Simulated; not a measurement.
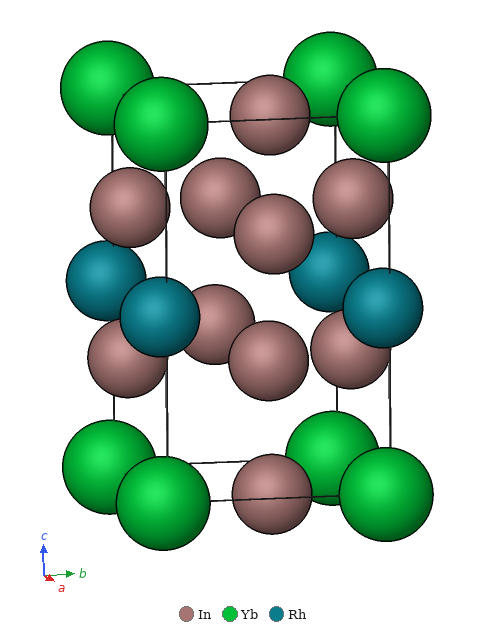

View slightly off an axis, drawn as a spheres-only model. The lines enclose the simulation cell; boundary atoms appear with their images.

```
CELL_PARAMETERS angstrom
4.49000 0.01418 -0.05364
0.01418 4.37566 0.00808
-0.08687 0.01308 7.32059
ATOMIC_POSITIONS crystal
In 0.51579 0.58325 0.96255
Yb 0.00556 0.97736 0.99942
Rh 0.93321 0.98424 0.48400
In 0.48846 0.94578 0.33478
In 0.99502 0.45599 0.36311
In 0.45210 0.96854 0.72698
In 0.97432 0.48811 0.69461
```

The calculation used DFT, PAW plane waves, PBE, with 420 eV cutoff, a 4×4×3 mesh of k-points, Fermi-Dirac smearing of 0.1 eV, collinear spins. The pressure of the cell is 29 GPa.

Give the Bader charge of each element.

Answer. Yb +1.13 e; In -0.50 to +0.19 e; Rh -1.02 e.

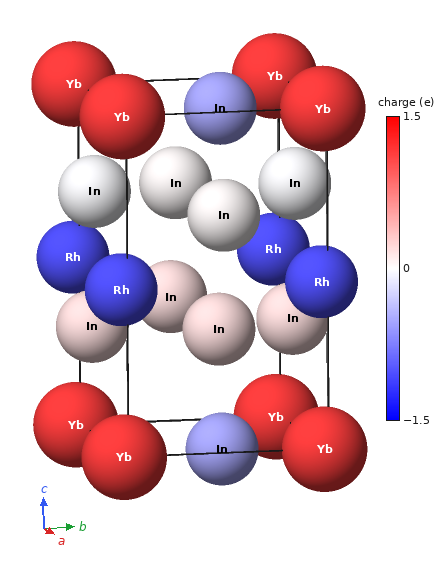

The atoms coloured by those charges.

Provenance: a known structure type with the cell strained and the atoms shaken on purpose; not relaxed. It was the input of a calculation with the program.

At this level of theory the cell isn't at rest (compressed, at 29 GPa and force components up to 7.3 eV/Å), so its distances can differ from those at equilibrium, the more so the softer the solid.

Run time: the run behind this (7 atoms in its input) needed 2.3 min (wall time) on one thread (processor not recorded). The program was a development build.
